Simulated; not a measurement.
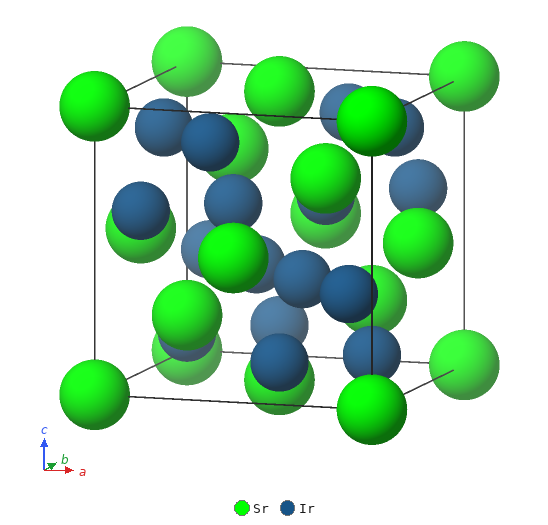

This spheres-only model is shown slightly off an axis. The wireframe shows the conventional unit cell.

SrIr2, cubic Laves phase (C15, MgCu₂ type), space group Fd-3m (No. 227), a = 7.744 Å, b = 7.744 Å, c = 7.744 Å, α = 90.00°, β = 90.00°, γ = 90.00°. The cell started as a structure type known for this compound. Earlier steps of the study, as a rule a relaxation of our own, may have changed the cell and positions, so they can lie some per cent off the listed ones. The program was used for an electronic-structure calculation on it.

This one geometry was computed with an electronic-structure code (DFT, plane waves, PAW) at five levels of theory: r2SCAN, LDA, PBE with spin-orbit coupling, PBE and PBEsol.

> Which level gives the highest pressure at this volume, and what does that say about its equilibrium volume?

Highest: PBE with spin-orbit coupling (0.6 GPa), which points to the largest equilibrium volume. Lowest, with the smallest volume: LDA (-9.9 GPa). Levels within 0.5 GPa of each other can't be told apart.

> How does the band gap change with the level of theory?

All levels give a metal.

> Collect the results in a table.

| level | cutoff (eV) | k-mesh of the run's cell | gap (eV) | pressure (GPa) |
| --- | --- | --- | --- | --- |
| r2SCAN | 500 | 6×6×6 | metal | -2.9 |
| LDA | 420 | 6×6×6 | metal | -9.9 |
| PBE with spin-orbit coupling | 420 | 6×6×6 | metal | 0.6 |
| PBE | 420 | 6×6×6 | metal | 0.0 |
| PBEsol | 420 | 6×6×6 | metal | -6.2 |

Gaps are taken on the k-mesh, the band path or extra points of each run.

Wall-clock times with 6 atoms in the input: PBEsol single point, 1.1 s; LDA single point, 1.1 s; r2SCAN single point, 2.6 s; PBE single point with spin-orbit coupling, 8 s; PBE single point, 11 s. They ran on 4 threads of Intel Xeon 6975P-C (Granite Rapids). Launch command: `dft run input.yaml --threads 4 --pin off --max-ram 7168MiB --backend cpu --events-out ev --progress --plain --runs-dir out`. This isn't a like-for-like benchmark. The hosts were shared with other jobs. The program was a development build.
